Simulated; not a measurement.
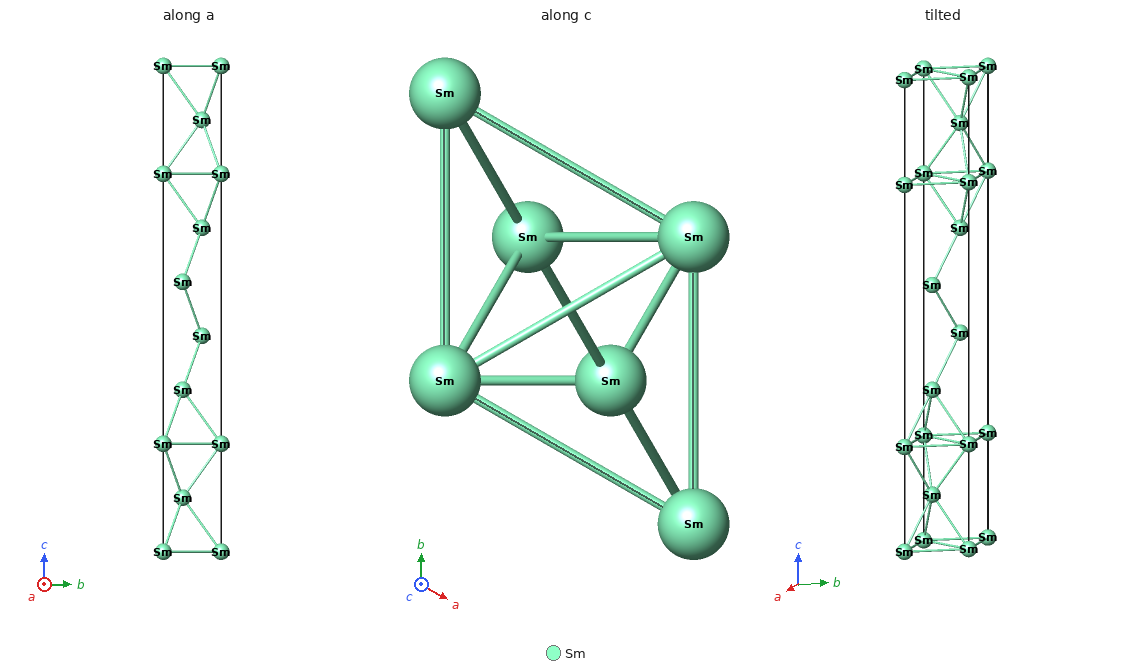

Crystal structure, ball-and-stick style, seen along the a axis, along the c axis and slightly off an axis. Thin lines show the conventional unit cell, with boundary atoms drawn in all their periodic places.

State composition, symmetry and coordination.

- The element is samarium.
- It is rhombohedral (trigonal R), space group R-3m (No. 166).
- The prototype is α-samarium (9R) type.
- The cell holds nine atoms.
- The Sm atoms are each bonded to twelve Sm.
- The bonds build a three-dimensional framework.

The structure comes from a structure type known for this element. Cell shown after relaxation with DFT PBE, scalar-relativistic, plane waves, PAW.

A run of the PBE cell relaxation behind this (3 atoms in its input) took 4.8 min of wall time on 2 threads (processor not recorded). The program was a development build.
